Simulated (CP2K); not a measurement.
# Al: 6 runs along one coordinate

System: Al (Pm-3m, 1 atom in the cell).
Method: Kohn-Sham DFT of a periodic cell, LDA, GTH-PADE with UZH-TZVP basis, no spin polarisation (CP2K 2026.2).

The 6 runs differ only in the geometry, by an even scaling of the cell at fixed fractional positions. The structure was built on a prototype by a generator; it need not be a known phase.

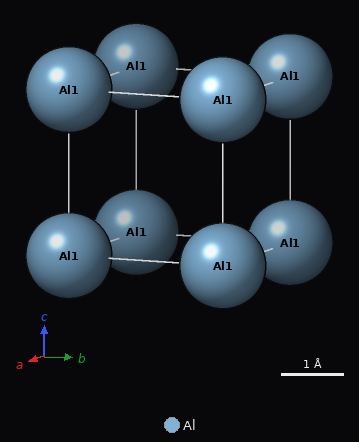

Figure 1. The structure of run 4 (spheres-only view of the cell of the calculation, seen slightly off an axis; atoms are numbered from 1 in the order of the input). An atom can appear more than once, as a periodic image.

## Input of run 4
```
&GLOBAL
  PROJECT al_eos
  RUN_TYPE ENERGY_FORCE
  PRINT_LEVEL LOW
&END GLOBAL
&FORCE_EVAL
  METHOD QS
  STRESS_TENSOR ANALYTICAL
  &DFT
    BASIS_SET_FILE_NAME BASIS_MOLOPT_UZH
    POTENTIAL_FILE_NAME GTH_POTENTIALS
    WFN_RESTART_FILE_NAME previous-RESTART.kp
    &MGRID
      CUTOFF 450
      REL_CUTOFF 60
      NGRIDS 4
    &END MGRID
    &QS
      METHOD GPW
      EPS_DEFAULT 1.0E-10
    &END QS
    &KPOINTS
      SCHEME MONKHORST-PACK 10 10 10
      GAMMA_CENTERED T
      SYMMETRY T
      SYMMETRY_BACKEND SPGLIB
    &END KPOINTS
    &SCF
      SCF_GUESS RESTART
      EPS_SCF 1.0E-6
      MAX_SCF 100
      ADDED_MOS 8
      CHOLESKY OFF
      EPS_EIGVAL 1.0E-7
      &DIAGONALIZATION ON
        ALGORITHM STANDARD
      &END DIAGONALIZATION
      &MIXING ON
        METHOD BROYDEN_MIXING
        ALPHA 0.4
        BETA 1.5
        NBUFFER 8
      &END MIXING
      &SMEAR ON
        METHOD FERMI_DIRAC
        ELECTRONIC_TEMPERATURE [K] 580.226
      &END SMEAR
    &END SCF
    &XC
      &XC_FUNCTIONAL
        &LDA_X
        &END LDA_X
        &LDA_C_PW
        &END LDA_C_PW
      &END XC_FUNCTIONAL
    &END XC
    &PRINT
      &KPOINTS ON
      &END KPOINTS
      &MULLIKEN ON
      &END MULLIKEN
      &MO ON
        ENERGIES T
        OCCUPATION_NUMBERS T
        &EACH
          QS_SCF 0
        &END EACH
        ADD_LAST NUMERIC
      &END MO
    &END PRINT
  &END DFT
  &SUBSYS
    &CELL
      A 2.7397854260 0.0000000000 0.0000000000
      B 0.0000000000 2.7397854260 0.0000000000
      C 0.0000000000 0.0000000000 2.7397854260
      PERIODIC XYZ
    &END CELL
    &COORD
      SCALED
      Al  0.0000000000 0.0000000000 0.0000000000
    &END COORD
    &KIND Al
      BASIS_SET TZVP-MOLOPT-PBE-GTH-q3
      POTENTIAL GTH-PADE-q3
    &END KIND
    &PRINT
      &ATOMIC_COORDINATES ON
      &END ATOMIC_COORDINATES
      &CELL ON
      &END CELL
    &END PRINT
  &END SUBSYS
  &PRINT
    &FORCES ON
    &END FORCES
    &STRESS_TENSOR ON
    &END STRESS_TENSOR
  &END PRINT
&END FORCE_EVAL
```

Command:
```bash
OMP_NUM_THREADS=1 cp2k.psmp -i al_eos.inp -o al_eos.out
```

Lattice vectors (Å) and fractional positions of run 4:
```
   2.739785    0.000000    0.000000
   0.000000    2.739785    0.000000
   0.000000    0.000000    2.739785
Al  0.000000  0.000000  0.000000
```

Run 2 differs from it as follows:
```diff
-      A 2.7397854260 0.0000000000 0.0000000000
-      B 0.0000000000 2.7397854260 0.0000000000
-      C 0.0000000000 0.0000000000 2.7397854260
+      A 2.6849749502 0.0000000000 0.0000000000
+      B 0.0000000000 2.6849749502 0.0000000000
+      C 0.0000000000 0.0000000000 2.6849749502
```

## Results, with one run withheld

```csv
run,volume per atom (Å³),"free energy per atom, from the lowest run given (meV)",pressure (GPa)
1,18.953,0.00,0.97
2,19.356,?,?
3,19.759,1.23,−1.42
4,20.566,13.79,−3.50
5,20.969,23.72,−4.38
6,21.373,35.74,−5.15
```

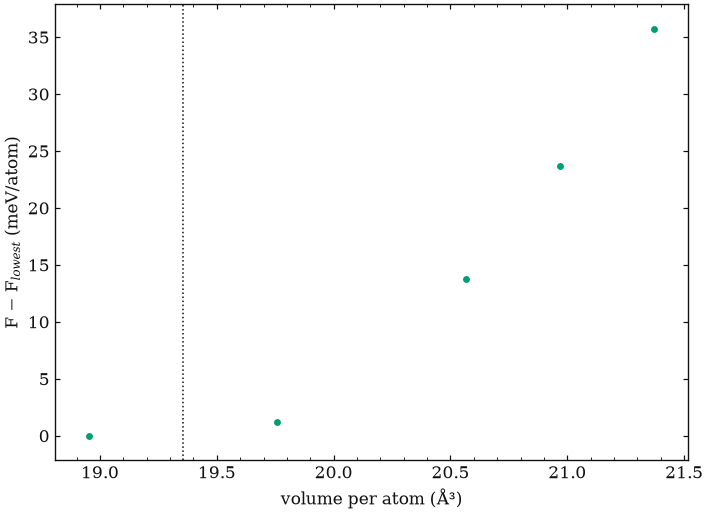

Figure 2. Free energy per atom of the runs given; the dotted line marks run 2.

Fit the runs given and predict run 2.

A cubic polynomial in V^(−2/3) (the Birch–Murnaghan form), fitted to the 5 runs given, misses them by at most 0.02 meV per atom. With x = V^(−2/3) − 0.13441 Å⁻², it reads F = 8.4157 − 4014 x + 4.2956e+05 x² − 5.1436e+05 x³ (meV per atom). At run 2 it gives −0.94 meV per atom, and the run itself gives −0.89. The slope of the fit gives a pressure −dF/dV of −0.26 GPa there, and the run prints −0.26 GPa. The fit has its minimum at 19.271 Å³ per atom, where V d²F/dV² gives 60.4 GPa: the bulk modulus at this level, since symmetry fixes the shape and the positions.

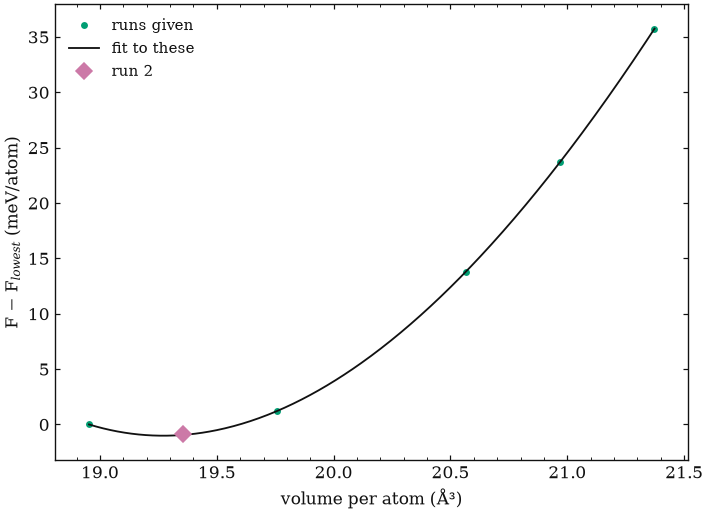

Figure 3. The fit and the withheld run.

## Some lines of the output (run 2)
```
[...]
 CELL| Volume [angstrom^3]:                                            19.356227
 CELL_REF| Volume [angstrom^3]:                                        19.356227
                        Smear method:                                FERMI_DIRAC
  Step     Update method      Time    Convergence         Total energy    Change
  Fermi energy:                                                 0.18363329762111
  Total energy:                                                -2.08295833507237
  Total energy (extrapolated to T->0):                         -2.08287718320721
 MO| E(Fermi):            0.183633 a.u.          4.996916 eV
```

Time and hardware: 6 timed runs behind this (LDA single point) took 14 to 18 s of wall time each (median 16 s), on one thread of Arm Neoverse V2. The hosts were shared, so the times are rough.
